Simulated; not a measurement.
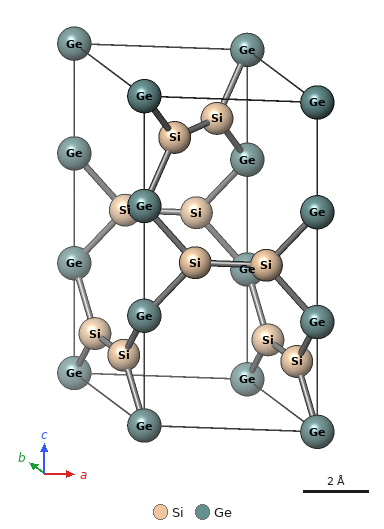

An orthographic ball-and-stick view of the structure, slightly off an axis. The parallelepiped is the conventional unit cell. Cell: a = 5.39 Å, b = 5.39 Å, c = 10.81 Å, α = 90.00°, β = 90.00°, γ = 120.00°.

The starting point was a structure type filled with these elements by a generator (whether the compound takes this form wasn't checked). Earlier steps of the study may have refined or changed the cell and positions. A calculation with the program used it as input.

> In words:

The compound is Si$_{2}$Ge. It belongs to space group P6_222 (No. 180) and has a primitive hexagonal lattice. One cell contains 6 Si, 3 Ge, 9 atoms in all. The neighbours of Si are two Ge and one Si (about 2.4 Å to Ge, 2.2 Å to Si). Ge bonds to four Si at about 2.4 Å. The bonds build a three-dimensional framework.

Electronic-structure method: DFT PBE, scalar-relativistic, plane waves, PAW. Parameters: a cutoff energy of 420 eV, k-grid 12×12×4, Gaussian smearing of 0.1 eV, no spin polarisation.

> How large a gap does the method give, if there is one?

No gap: in this calculation bands cross the Fermi level.

> How are the electrons shared out in a Bader analysis?

Si +0.08 e; Ge -0.16 e.

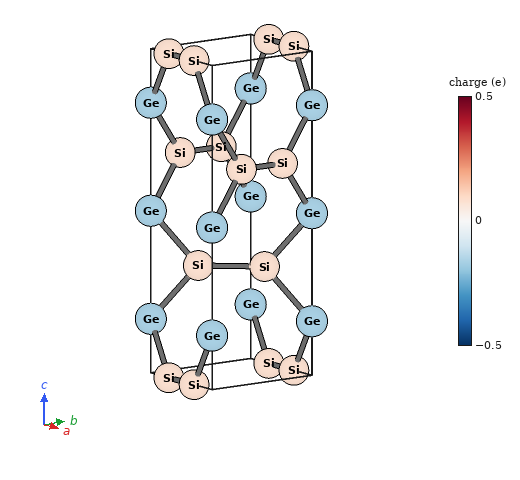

The atoms coloured by those charges. The run's cell of 9 atoms is drawn, so axes and origin can differ from the first picture.

> Has the structure come to rest?

Yes. All forces vanish to within 0.01 eV/Å. The pressure is 0.0 GPa, close to zero.

The PBE single point behind this (9 atoms in its input) took 7.3 min of wall time on one thread of Arm Neoverse V1, with a peak memory of 1.3 GiB. Launch command: `dft run input.yaml --threads 1 --pin off --max-ram 2560MiB --backend cpu --events-out ev --progress --plain --runs-dir out`. The host was shared with other jobs. The program was a development build.
